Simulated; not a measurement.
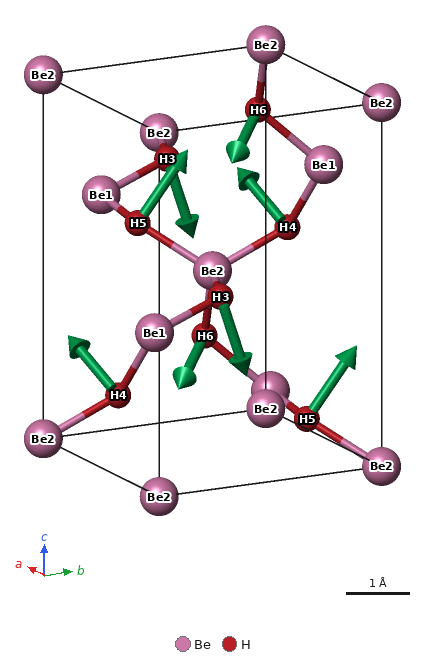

One vibrational mode of crystalline BeH2 (a generated structure) at the zone centre. Displacements are drawn as green arrows; their common scale and sign are arbitrary. Style: ball-and-stick. Shown: the conventional cell (2 times the calculation's cell), from a free direction. Lengths and directions refer to the drawn axes.

These are results of an electronic-structure code, DFT PBE, scalar-relativistic, plane waves, PAW, not measurements. Settings: plane-wave cutoff 420 eV; k-point mesh 8 × 8 × 8; occupations fixed; no spin polarisation.

Frequencies are those without the non-analytic (LO–TO) term.

> What mode is this, and where does it lie in the spectrum?

This is the A₂ mode at 766 cm⁻¹, optical level 5 of 11, counted from below, silent by symmetry (neither infrared- nor Raman-active). The Be atoms stay at rest; atoms of one kind move against one another, with no net shift of their sublattice; it mainly bends the Be–H bonds.

The PBE phonon run behind this took 7.4 min (wall time) on 4 threads of Intel Xeon Platinum 8259CL (Skylake/Cascade Lake), with a peak memory of 0.99 GiB. The host was shared, so the time is rough. The program was a development build.
